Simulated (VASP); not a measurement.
## Optical-spectrum calculation of ZrN (part 1 of 3)

- system: ZrN (2 atoms in the cell)
- method: Kohn-Sham DFT of a periodic cell, PBEsol, VASP PAW PBE potentials, recommended, no spin polarisation (VASP 6.6.1)

The structure was built on a prototype by a generator; it need not be a known phase.

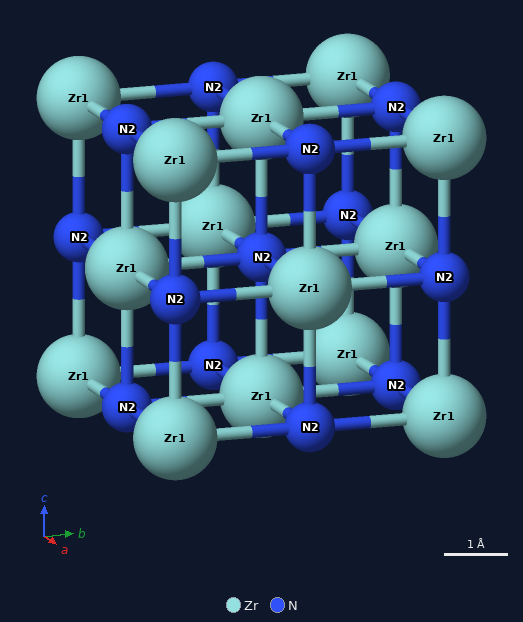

*The structure (ball-and-stick view of the cell 4 times as large as that of the calculation, set on its symmetry axes, seen slightly off an axis; atoms are numbered from 1 in the order of the input).*

Near neighbours in the crystal (not all of them lie inside the picture): Zr has 6 N at 2.29 Å; N has 6 Zr at 2.29 Å.

### INCAR
```
ALGO = Normal
CSHIFT = 0.1
EDIFF = 1E-6
ENCUT = 520
GGA = PS
ISIF = 2
ISMEAR = -1
LASPH = True
LCHARG = False
LOPTICS = True
LREAL = False
LWAVE = False
NBANDS = 40
NEDOS = 2000
NELM = 80
PREC = Accurate
SIGMA = 0.05
```

### KPOINTS
```
k-points
0
Gamma
  20 20 20
```

### POSCAR
```
ZrN
1.0
    0.0000000000      2.2875000000      2.2875000000
    2.2875000000      0.0000000000      2.2875000000
    2.2875000000      2.2875000000      0.0000000000
Zr N
1 1
Direct
    0.0000000000      0.0000000000      0.0000000000
    0.5000000000      0.5000000000      0.5000000000
```

Hardware: 1 thread of Intel Xeon (Granite Rapids), 64 GiB of memory available, shared host.

Run as:
```bash
cat potpaw_PBE.64/Zr_sv/POTCAR potpaw_PBE.64/N/POTCAR > POTCAR
mpirun -np 1 vasp_std > vasp.out
```

### OSZICAR
```
N       E                     dE             d eps       ncg     rms          rms(c)
DAV:   1     0.145686386447E+03    0.14569E+03   -0.68820E+03 20592   0.423E+02
DAV:   2    -0.193733052314E+02   -0.16506E+03   -0.15109E+03 24336   0.171E+02
DAV:   3    -0.246981741587E+02   -0.53249E+01   -0.52647E+01 25232   0.291E+01
DAV:   4    -0.247647637783E+02   -0.66590E-01   -0.66568E-01 23328   0.283E+00
DAV:   5    -0.247655305282E+02   -0.76675E-03   -0.76674E-03 24672   0.263E-01    0.226E+01
DAV:   6    -0.217617764935E+02    0.30038E+01   -0.10293E+00 28824   0.970E+00    0.107E+01
DAV:   7    -0.215861343905E+02    0.17564E+00   -0.13131E-01 23504   0.191E+00    0.651E+00
DAV:   8    -0.215522076208E+02    0.33927E-01   -0.78703E-02 26688   0.142E+00    0.102E+00
DAV:   9    -0.215507272127E+02    0.14804E-02   -0.46917E-03 23368   0.450E-01    0.485E-01
DAV:  10    -0.215508186124E+02   -0.91400E-04   -0.14497E-03 24192   0.178E-01    0.180E-01
DAV:  11    -0.215507292160E+02    0.89396E-04   -0.59464E-05 23680   0.385E-02    0.522E-02
DAV:  12    -0.215507262896E+02    0.29264E-05   -0.46273E-06 30368   0.867E-03    0.254E-02
DAV:  13    -0.215507249944E+02    0.12952E-05   -0.51717E-07 21528   0.545E-03    0.227E-03
DAV:  14    -0.215507249754E+02    0.19035E-07   -0.92041E-08 14304   0.133E-03
   1 F= -.21550725E+02 E0= -.21547835E+02  d E =-.578001E-02
 imaginary and real dielectric function
```

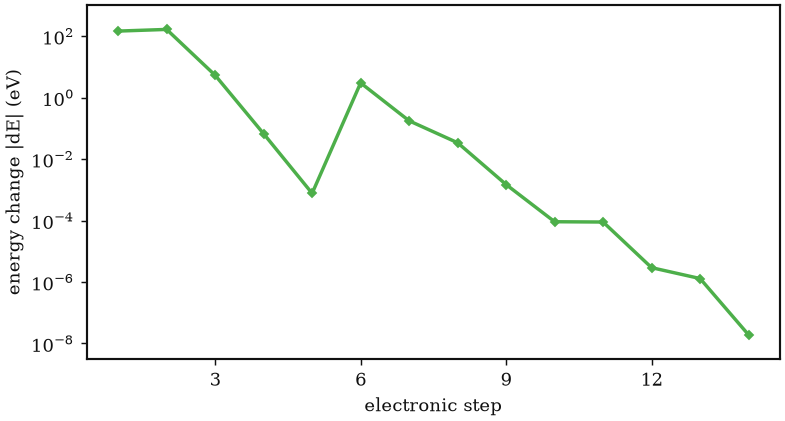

*Convergence of the self-consistent field: energy change |dE| against the electronic step.*

It takes 14 electronic steps. The density is held fixed in the first few steps, and dE rises again when its update begins.

### Parts of OUTCAR
```
EDIFF = 1E-6
   ENCUT = 520
   GGA = PS
   ISIF = 2
   ISMEAR = -1
   LASPH = True
   LREAL = False
   NELM = 80
   PREC = Accurate

 ion  position               nearest neighbor table
   1  0.000  0.000  0.000-   2 2.29   2 2.29   2 2.29   2 2.29   2 2.29   2 2.29
   2  0.500  0.500  0.500-   1 2.29   1 2.29   1 2.29   1 2.29   1 2.29   1 2.29

  LATTYP: Found a face centered cubic cell.
 ALAT       =     4.5750000000

  Lattice vectors:

 A1 = (   0.0000000000,   2.2875000000,   2.2875000000)
 A2 = (   2.2875000000,   0.0000000000,   2.2875000000)
 A3 = (   2.2875000000,   2.2875000000,   0.0000000000)

Analysis of symmetry for initial positions (statically):
=====================================================================
 Subroutine PRICEL returns:
 Original cell was already a primitive cell.

 Routine SETGRP: Setting up the symmetry group for a
 face centered cubic supercell.

 Subroutine GETGRP returns: Found 48 space group operations
 (whereof 48 operations were pure point group operations)
 out of a pool of 48 trial point group operations.

The static configuration has the point symmetry O_h .

Analysis of symmetry for dynamics (positions and initial velocities):
=====================================================================
 Subroutine PRICEL returns:
 Original cell was already a primitive cell.

 Routine SETGRP: Setting up the symmetry group for a
 face centered cubic supercell.

 Subroutine GETGRP returns: Found 48 space group operations
 (whereof 48 operations were pure point group operations)
 out of a pool of 48 trial point group operations.

The dynamic configuration has the point symmetry O_h .

 Subroutine INISYM returns: Found 48 space group operations
 (whereof 48 operations are pure point group operations),
 and found     1 'primitive' translations

----------------------------------------------------------------------------------------

                                     Primitive cell

  volume of cell :      23.9394

  direct lattice vectors                    reciprocal lattice vectors
     0.000000000  2.287500000  2.287500000    -0.218579235  0.218579235  0.218579235
     2.287500000  0.000000000  2.287500000     0.218579235 -0.218579235  0.218579235
     2.287500000  2.287500000  0.000000000     0.218579235  0.218579235 -0.218579235

  length of vectors
     3.235013524  3.235013524  3.235013524     0.378590340  0.378590340  0.378590340

  position of ions in fractional coordinates (direct lattice)
     0.000000000  0.000000000  0.000000000
     0.500000000  0.500000000  0.500000000

  ion indices of the primitive-cell ions
   primitive index   ion index
                 1           1
                 2           2

----------------------------------------------------------------------------------------

 KPOINTS: k-points

Automatic generation of k-mesh.
 Grid dimensions read from file:
 generate k-points for:   20   20   20

 Generating k-lattice:

  Cartesian coordinates                     Fractional coordinates (reciprocal lattice)
    -0.010928962  0.010928962  0.010928962     0.050000000  0.000000000  0.000000000
     0.010928962 -0.010928962  0.010928962     0.000000000  0.050000000  0.000000000
     0.010928962  0.010928962 -0.010928962     0.000000000  0.000000000  0.050000000

  Length of vectors
     0.018929517  0.018929517  0.018929517

  Shift w.r.t. Gamma in fractional coordinates (k-lattice)
     0.000000000  0.000000000  0.000000000

 Subroutine IBZKPT returns following result:
 ===========================================

 Found    256 irreducible k-points:

 Following reciprocal coordinates:
            Coordinates               Weight
  0.000000  0.000000  0.000000      1.000000
  0.050000  0.000000  0.000000      8.000000
  0.100000  0.000000  0.000000      8.000000
  0.150000  0.000000  0.000000      8.000000
  0.200000  0.000000  0.000000      8.000000
  0.250000  0.000000  0.000000      8.000000
  0.300000  0.000000  0.000000      8.000000
  0.350000  0.000000  0.000000      8.000000
  0.400000  0.000000  0.000000      8.000000
  0.450000  0.000000  0.000000      8.000000
  0.500000  0.000000  0.000000      4.000000
  0.050000  0.050000  0.000000      6.000000
  0.100000  0.050000  0.000000     24.000000
  0.150000  0.050000  0.000000     24.000000
  0.200000  0.050000  0.000000     24.000000
  0.250000  0.050000  0.000000     24.000000
  0.300000  0.050000  0.000000     24.000000
  0.350000  0.050000  0.000000     24.000000
  0.400000  0.050000  0.000000     24.000000
  0.450000  0.050000  0.000000     24.000000
  0.500000  0.050000  0.000000     24.000000
 -0.450000  0.050000  0.000000     24.000000
 -0.400000  0.050000  0.000000     24.000000
 -0.350000  0.050000  0.000000     24.000000
 [... further k-points ...]
   k-points           NKPTS =    256   k-points in BZ     NKDIM =    256   number of bands    NBANDS=     40
   number of dos      NEDOS =   2000   number of ions     NIONS =      2
   total plane-waves  NPLWV =  13824
   dimension x,y,z NGX =    24 NGY =   24 NGZ =   24
   dimension x,y,z NGXF=    48 NGYF=   48 NGZF=   48
   ions per type =               1   1
   NGX,Y,Z   is equivalent  to a cutoff of  12.33, 12.33, 12.33 a.u.
   NGXF,Y,Z  is equivalent  to a cutoff of  24.67, 24.67, 24.67 a.u.
 SYSTEM =  unknown system
   PREC   = accura    normal or accurate (medium, high low for compatibility)
   ISTART =      0    job   : 0-new  1-cont  2-samecut
   ICHARG =      2    charge: 1-file 2-atom 10-const
   ISPIN  =      1    spin polarized calculation?
   LNONCOLLINEAR =      F non collinear calculations
   LSORBIT =      F    spin-orbit coupling
   LASPH  =      T    aspherical Exc in radial PAW
   ENCUT  =  520.0 eV  38.22 Ry    6.18 a.u.   6.01  6.01  6.01*2*pi/ulx,y,z
   NELM   =     80;   NELMIN=  2; NELMDL= -5     # of ELM steps
   EDIFF  = 0.1E-05   stopping-criterion for ELM
   LREAL  =      F    real-space projection
   EDIFFG = 0.1E-04   stopping-criterion for IOM
   NSW    =      0    number of steps for IOM
   IBRION =     -1    ionic relax: 0-MD 1-quasi-New 2-CG
   NFREE  =      0    steps in history (QN), initial steepest desc. (CG)
   ISIF   =      2    stress and relaxation
   ISYM   =      2    0-nonsym 1-usesym 2-fastsym
   POTIM  = 0.5000    time-step for ionic-motion
   TEBEG  =    0.0;   TEEND  =   0.0 temperature during run
   PSTRESS=    0.0 pullay stress
   NELECT =      17.0000    total number of electrons
   NUPDOWN=      -1.0000    fix difference up-down
   EMIN   =  10.00;   EMAX   =-10.00  energy-range for DOS
   EFERMI =   0.00;   METHOD = LEGACY
   ISMEAR =    -1;   SIGMA  =   0.05  broadening in eV -4-tet -1-fermi 0-gaus
   EFERMI_NEDOS =   21; number of points for ismear=-14 and -15
   IALGO  =     38    algorithm
   IMIX   =      4    mixing-type and parameters
     AMIX     =   0.40;   BMIX     =  1.00
     AMIX_MAG =   1.60;   BMIX_MAG =  1.00
  volume/ion in A,a.u.               =      11.97        80.78
  Fermi-wavevector in a.u.,A,eV,Ry     =   1.460562  2.760062 29.024516  2.133242
  Thomas-Fermi vector in A             =   2.576997
   LORBIT       =      0    0 simple, 1 ext, 2 COOP (PROOUT), +10 PAW based schemes
   GGA     = PS    functional components
   LHFCALC =     F    Hartree Fock is set to
   AEXX    =    0.0000 exact exchange contribution
   IVDW    =     0    specifies the selected vdW correction
   LEPSILON=     F    determine dielectric tensor
   LRPA    =     F    only Hartree local field effects (RPA)
 non-spin polarized calculation
  energy-cutoff  :      520.00
  volume of cell :       23.94
 maximum number of plane-waves:       657
   NGX = 13   NGY = 13   NGZ = 13

 number of electron      16.9999999 magnetization

 Free energy of the ion-electron system (eV)
  ---------------------------------------------------
  ext. energy  EPLUGINS =         0.00000000
  ---------------------------------------------------
  free energy    TOTEN  =       -21.55072498 eV

  energy without entropy =      -21.54494496  energy(sigma->0) =      -21.54783497

 E-fermi :  11.9280     XC(G=0): -12.7137     alpha+bet :-19.1301

 val. band max:       11.9247121726   @ k =  -0.1000   0.1000   0.0000
 cond. band min:      11.9372198233   @ k =   0.3000   0.1000   0.0500
 fundamental gap:      0.0125076507
 Fermi energy:        11.9280017328

 k-point     1 :       0.0000    0.0000    0.0000
  band No.  band energies     occupation
      1     -37.5274      2.00000
      2     -15.1699      2.00000
      3     -15.1699      2.00000
      4     -15.1699      2.00000
      5      -4.3301      2.00000
      6       9.2594      2.00000
      7       9.2594      2.00000
      8       9.2594      2.00000
      9      11.4814      1.99974
     10      11.4814      1.99974
     11      11.4814      1.99974
     12      13.4898      0.00000
     13      13.4898      0.00000
     14      14.8237      0.00000
     15      21.0233      0.00000
     16      34.5588      0.00000
     17      34.5588      0.00000
     18      34.5588      0.00000
     19      36.6984      0.00000
     20      36.6984      0.00000

 k-point     2 :       0.0500    0.0000    0.0000
  band No.  band energies     occupation
      1     -37.5238      2.00000
      2     -15.2031      2.00000
      3     -15.1722      2.00000
      4     -15.1722      2.00000
      5      -4.2769      2.00000
      6       9.0255      2.00000
      7       9.0999      2.00000
      8       9.0999      2.00000
      9      11.5628      1.99866
     10      11.5628      1.99866
     11      11.5683      1.99850
     12      13.6862      0.00000
     13      13.6862      0.00000
     14      14.9783      0.00000
     15      21.1991      0.00000
     16      33.8213      0.00000
     17      34.2025      0.00000
     18      34.2025      0.00000
     19      36.8425      0.00000
     20      36.8425      0.00000

 k-point     3 :       0.1000    0.0000    0.0000
  band No.  band energies     occupation
      1     -37.5135      2.00000
      2     -15.2986      2.00000
      3     -15.1793      2.00000
      4     -15.1793      2.00000
      5      -4.1227      2.00000
      6       8.4556      2.00000
      7       8.7092      2.00000
      8       8.7092      2.00000
      9      11.7494      1.94536
     10      11.7782      1.90483
     11      11.7782      1.90483
     12      14.2119      0.00000
     13      14.2119      0.00000
     14      15.3993      0.00000
     15      21.6998      0.00000
     16      32.4911      0.00000
     17      33.2787      0.00000
     18      33.2787      0.00000
     19      37.1545      0.00000
     20      37.1545      0.00000

 k-point     4 :       0.1500    0.0000    0.0000
  band No.  band energies     occupation
      1     -37.4973      2.00000
      2     -15.4436      2.00000
      3     -15.1902      2.00000
      4     -15.1902      2.00000
      5      -3.8832      2.00000
      6       7.7379      2.00000
      7       8.2262      2.00000
      8       8.2262      2.00000
      9      11.9575      0.71372
     10      12.0962      0.06686
     11      12.0962      0.06686
     12      14.9458      0.00000
     13      14.9458      0.00000
     14      15.9871      0.00000
     15      22.4448      0.00000
     16      31.1436      0.00000
     17      32.0019      0.00000
     18      32.0019      0.00000
     19      37.4984      0.00000
     20      37.4984      0.00000

 k-point     5 :       0.2000    0.0000    0.0000
  band No.  band energies     occupation
      1     -37.4768      2.00000
      2     -15.6202      2.00000
      3     -15.2039      2.00000
      4     -15.2039      2.00000
      5      -3.5802      2.00000
      6       6.9825      2.00000
      7       7.7375      2.00000
      8       7.7375      2.00000
      9      12.2070      0.00752
     10      12.5044      0.00002
     11      12.5044      0.00002
     12      15.7899      0.00000
     13      15.7899      0.00000
     14      16.6289      0.00000
     15      23.2890      0.00000
     16      30.0278      0.00000
     17      30.5484      0.00000
     18      30.5484      0.00000
     19      37.2983      0.00000
     20      37.2983      0.00000

 [... the levels of 18 k-points are left out ...]

 k-point    24 :      -0.3500    0.0500    0.0000
  band No.  band energies     occupation
      1     -37.4022      2.00000
      2     -16.1877      2.00000
      3     -15.2842      2.00000
      4     -15.2423      2.00000
      5      -2.4865      2.00000
      6       4.8664      2.00000
      7       6.4336      2.00000
      8       6.6397      2.00000
      9      13.4822      0.00000
     10      14.0079      0.00000
     11      14.6763      0.00000
     12      17.4734      0.00000
     13      18.3872      0.00000
     14      18.9784      0.00000
     15      24.4716      0.00000
     16      25.5546      0.00000
     17      26.2888      0.00000
     18      30.9402      0.00000
     19      34.5930      0.00000
     20      34.7774      0.00000

 [... further k-points ...]

 [bands above 20 left out]

------------------------ aborting loop because EDIFF is reached ----------------------------------------

  FORCE on cell =-STRESS in cart. coord.  units (eV):
  Direction    XX          YY          ZZ          XY          YZ          ZX
  --------------------------------------------------------------------------------------
  -------------------------------------------------------------------------------------
  Total       -0.5265797     -0.5265797     -0.5265797     -0.0000000      0.0000000     -0.0000000
  in kB      -35.2420684    -35.2420684    -35.2420684     -0.0000000      0.0000000     -0.0000000
  external PRESSURE =     -35.2420684 kB  Pullay stress =       0.0000000 kB

 VOLUME and BASIS-vectors are now :
 -----------------------------------------------------------------------------
  energy-cutoff  :      520.00
  volume of cell :       23.94
      direct lattice vectors                 reciprocal lattice vectors
     0.000000000  2.287500000  2.287500000    -0.218579235  0.218579235  0.218579235
     2.287500000  0.000000000  2.287500000     0.218579235 -0.218579235  0.218579235
     2.287500000  2.287500000  0.000000000     0.218579235  0.218579235 -0.218579235

 POSITION                                       TOTAL-FORCE (eV/Angst)
```

Timing: the VASP run behind this (2 atoms in its input) took 72 s of wall time on one MPI rank of Intel Xeon 6975P-C (Granite Rapids). The machine was shared with other jobs.
